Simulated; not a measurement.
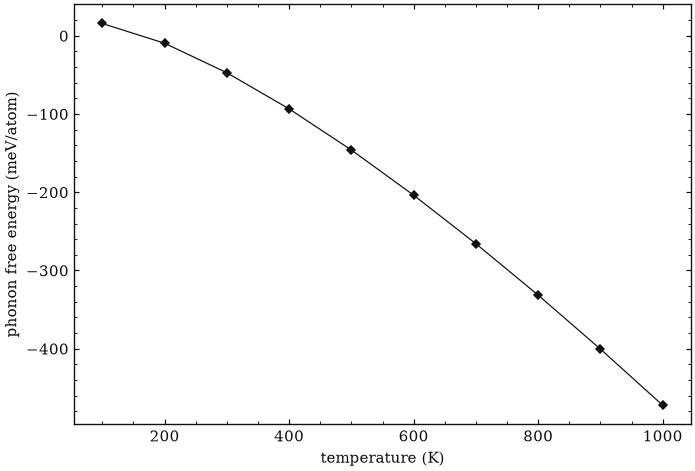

Method: plane-wave density functional theory, PAW datasets, Gaussian smearing 0.15 eV: harmonic lattice thermodynamics at fixed volume from displacements in the supercell given. Level: PBEsol, no spin polarisation.

PAW set soft_2; wave cutoff 420 eV; symmetry use detected; k mesh of unit cell 10×10×10; supercell (2, 2, 2).

Cell as given: a = 4.050 Å, b = 4.050 Å, c = 4.050 Å, α = 60.00°, β = 60.00°, γ = 60.00°; 2 atoms.

Caption: Phonon free energy against temperature for YbSe, space group Fm-3m (No. 225) (cell built by us, not taken from a database).

The phonon free energy falls from 16 meV/atom at temperature 100 K to −472 meV/atom at 1000 K. The zero point phonon energy is 22.3 meV/atom.

Keep in mind: a metal or a gap under 0.1 eV, low and unstable modes depend on mesh and smearing.

The PBEsol phonon run behind this took 2.2 min of wall time on 4 threads of Arm Neoverse V1, with a peak memory of 2.3 GiB. The host was shared, and the program was a development build.
